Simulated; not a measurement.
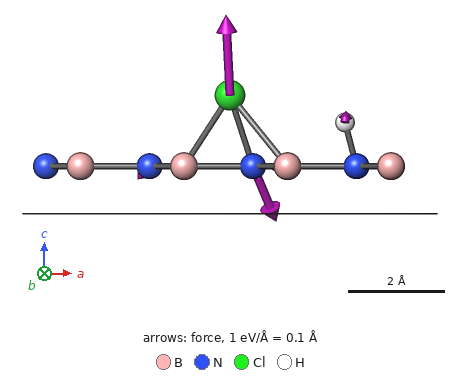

Starting geometry of a slab of composition B16HN16Cl with the computed forces as purple arrows. Style: ball-and-stick. Shown: the cell of the calculation, outlined in the plane, without the vacuum (origin shifted), along the b axis.

It is HCl on hBN monolayer, set down by a guess. The run was meant to prepare an end point of a later path (dissociation) calculation, from a guessed geometry.

All numbers below come from DFT LDA, scalar-relativistic, plane waves, PAW. Settings: plane-wave cutoff 420 eV; k-point mesh 1 × 1 × 1; occupations fermi dirac; smearing width 0.02 eV; no spin polarisation; atoms relaxed in a fixed cell; force threshold 0.03 eV/Å; at most 60 steps.

> Is this structure relaxed? If not, where do the atoms go?

It isn't relaxed: the largest force vector, on the Cl atom, is 17.26 eV/Å. The final displacements follow the starting forces only in part (cosine between the two patterns 0.42). The largest move relative to the layer's centre is that of the Cl atom, 1.48 Å at 48° to the normal (+c side). By element the largest moves are Cl 1.48 Å, H 0.72 Å, B 0.47 Å, N 0.34 Å. The cell stays as it was. Among the contacts that change: B–Cl 1.963 → 3.482 Å, Cl–N 2.292 → 3.744 Å, Cl–N 1.776 → 2.829 Å, B–Cl 2.440 → 3.483 Å. Near contacts open: B–Cl (1.96 → 3.48 Å). Among the angles between lasting bonds that change: N–B–Cl 60.5° → 106.1°, N–B–Cl 128.0° → 95.6°, B–N–H 76.6° → 99.8°. The energy falls by 9.702 eV per cell of the calculation in 14 geometry steps. Largest force component: 17 eV/Å at the start, 0.02 eV/Å at the end. The run took 48 s on 2 threads of Arm Neoverse V1 (shared host), peak memory 0.69 GiB.
